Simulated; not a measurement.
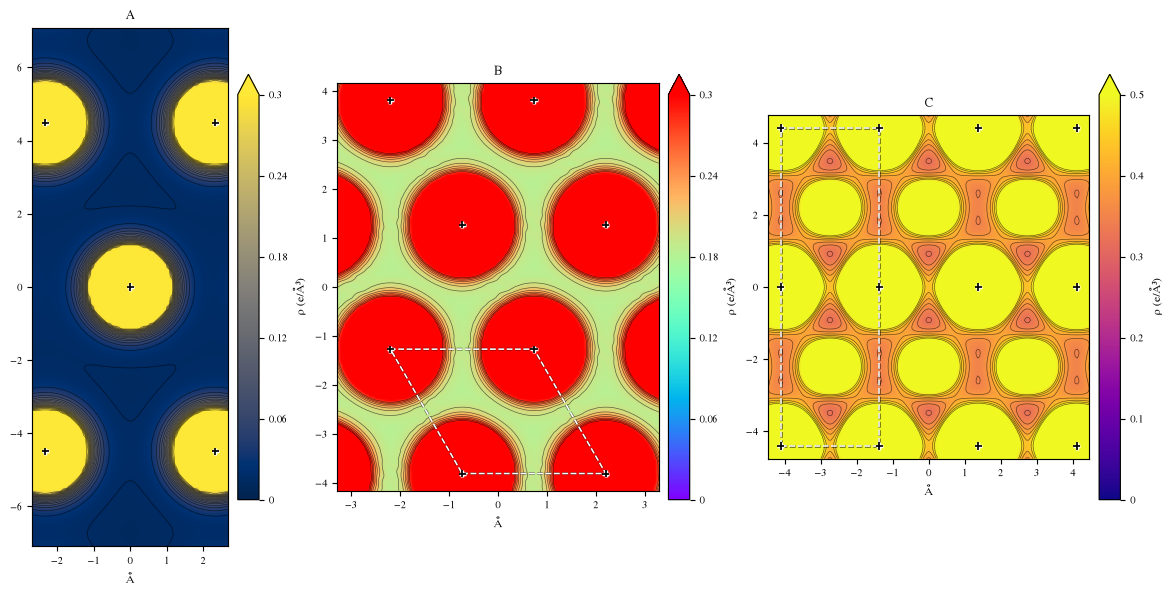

The valence electron density of 3 systems, each on a plane through atoms (crosses mark nuclei in the plane).

Computed with DFT, LDA (PW92), plane waves (420 eV) with PAW, scalar-relativistic.

System 1: Rb, the (110) plane of the conventional cell. Space group P6/mmm; set up as Rb, omega (AlB2-type); a generated structure, not necessarily the stable one; changed on purpose from its base cell (volume × 1.04); computed without spin polarisation.

```yaml
crystal:
  lattice:
    - [7.78524, 0.00000, 0.00000]
    - [-3.89262, 6.74221, 0.00000]
    - [0.00000, 0.00000, 4.65301]
  atoms:
    - { symbol: Rb, position: [0.00000, 0.00000, 0.00000] }
    - { symbol: Rb, position: [0.33333, 0.66667, 0.50000] }
    - { symbol: Rb, position: [0.66667, 0.33333, 0.50000] }
```

System 2: Re, the (100) plane of the conventional cell. Space group P6₃/mmc; set up as Re, dhcp; a generated structure, not necessarily the stable one; a base cell at its own volume; computed without spin polarisation.

```xyz
4
Lattice="2.7394 0.0000 0.0000 -1.3697 2.3724 0.0000 0.0000 0.0000 8.8203" Properties=species:S:1:pos:R:3 pbc="T T T"
Re    0.0000    0.0000    0.0000
Re    0.0000    0.0000    4.4102
Re    0.0000    1.5816    2.2051
Re    1.3697    0.7908    6.6153
```

System 3: Ti, the (001) plane of the conventional cell. Space group P6₃/mmc; set up as Ti, dhcp; a generated structure, not necessarily the stable one; changed on purpose from its base cell (volume × 1.08); computed pressure about −8 GPa in this cell; computed without spin polarisation.

```cif
data_structure
_symmetry_space_group_name_H-M 'P 1'
_symmetry_Int_Tables_number 1
_cell_length_a 2.9312
_cell_length_b 2.9312
_cell_length_c 9.3935
_cell_angle_alpha 90.000
_cell_angle_beta 90.000
_cell_angle_gamma 120.000
_cell_volume 69.90
loop_
_atom_site_label
_atom_site_type_symbol
_atom_site_fract_x
_atom_site_fract_y
_atom_site_fract_z
_atom_site_occupancy
Ti1 Ti 0.00000 0.00000 0.00000 1
Ti2 Ti 0.00000 0.00000 0.50000 1
Ti3 Ti 0.33333 0.66667 0.25000 1
Ti4 Ti 0.66667 0.33333 0.75000 1
```

Which map belongs to which system?

Answer. Panel A is system 1, Rb: the plane holds Rb. Rb–Rb (4.65 Å): ρ is about 0.02 e/Å³ halfway. Panel B is system 3, Ti: the plane holds Ti. Panel C is system 2, Re: the plane holds Re. Re–Re (2.74 Å): ρ is about 0.43 e/Å³ halfway.

Timing: 3 timed runs behind this (inputs of 3 to 4 atoms) needed 3.8 to 5.3 s of wall time each, on 2 threads (processor not recorded). The program was a development build.
